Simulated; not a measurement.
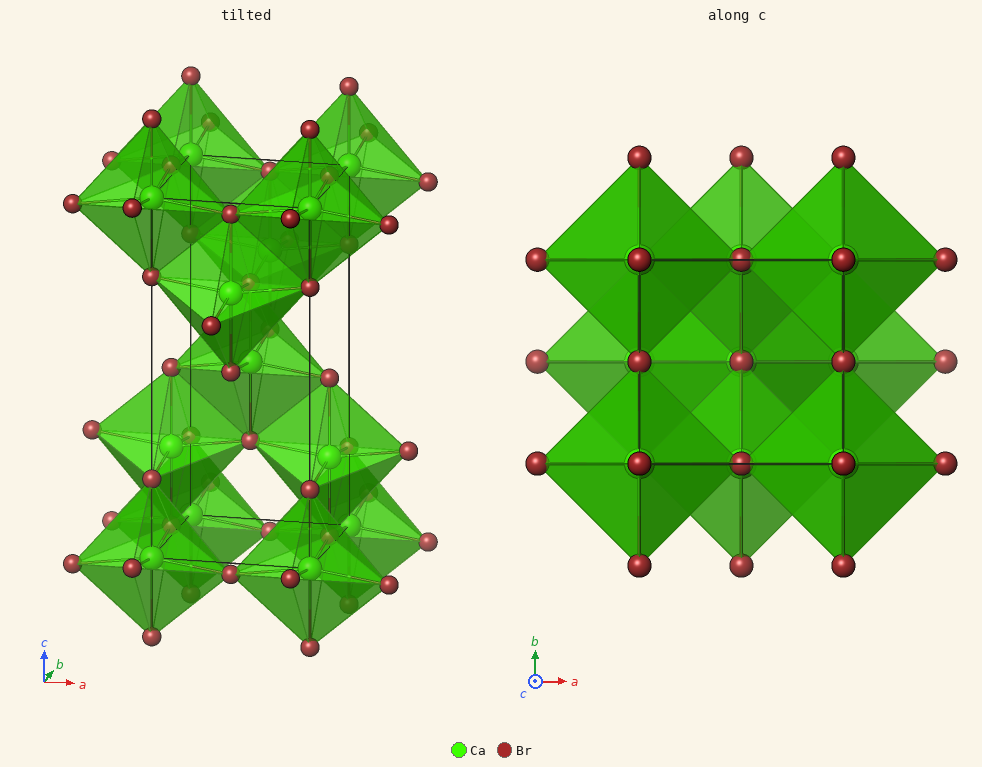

Shown here is a polyhedral view of the crystal, taken slightly off an axis and along the c axis. The frame is the conventional unit cell; atoms at its boundary are shown with their periodic copies. Some neighbours outside the box are added. Cell: a = 5.79 Å, b = 5.79 Å, c = 13.30 Å, α = 90.00°, β = 90.00°, γ = 90.00°.

The structure was taken from a structure type filled with these elements by a generator (whether the compound takes this form wasn't checked). Earlier steps of the study may have refined or changed the cell and positions. A calculation with the program used it as input.

State composition, symmetry and coordination.

It has the composition CaBr₂. It is body-centred tetragonal, space group I4_1/amd (No. 141). The arrangement is known as anatase. The cell holds 12 atoms (4 Ca, 8 Br), Z = 4. The polyhedra are CaBr6 octahedra; they share corners and edges. Ca is coordinated by six Br in a distorted octahedral arrangement at about 2.9 Å. Br bonds to three Ca at about 2.9 Å.

Calculation details: unnamed code, DFT r2SCAN, scalar-relativistic, plane waves, PAW; wavefunction cutoff 500 eV, k-points about 0.26 Å⁻¹ apart, Gaussian smearing of 0.02 eV, no spin polarisation.

Metal or not?

An insulator at this level, with a gap of 5.29 eV, indirect.

List the Bader charges.

Ca +1.59 e; Br -0.79 e.

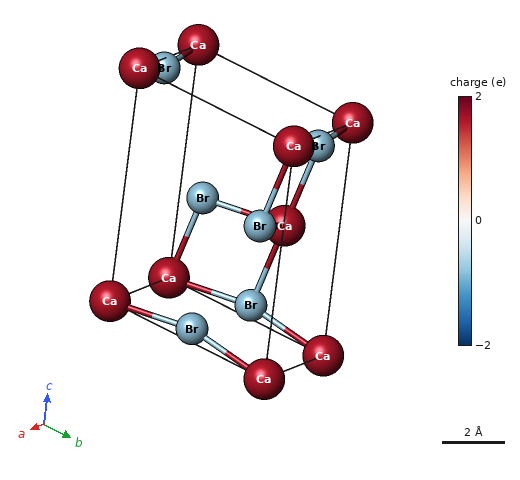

The atoms coloured by those charges. The run's cell of 6 atoms is drawn in a reduced setting, so axes and origin can differ from the first picture.

Has the structure come to rest?

No. All forces vanish to within 0.01 eV/Å. The pressure is -0.6 GPa, so the cell would contract.

The r2SCAN single point behind this (6 atoms in its input) took 2.7 min of wall time on one thread of Arm Neoverse V2, with a peak memory of 1.5 GiB. The command was `dft run input.yaml --threads 1 --pin off --max-ram 2560MiB --backend cpu --events-out ev --progress --plain --runs-dir out`. The host was shared, so the time is rough. The program was a development build.
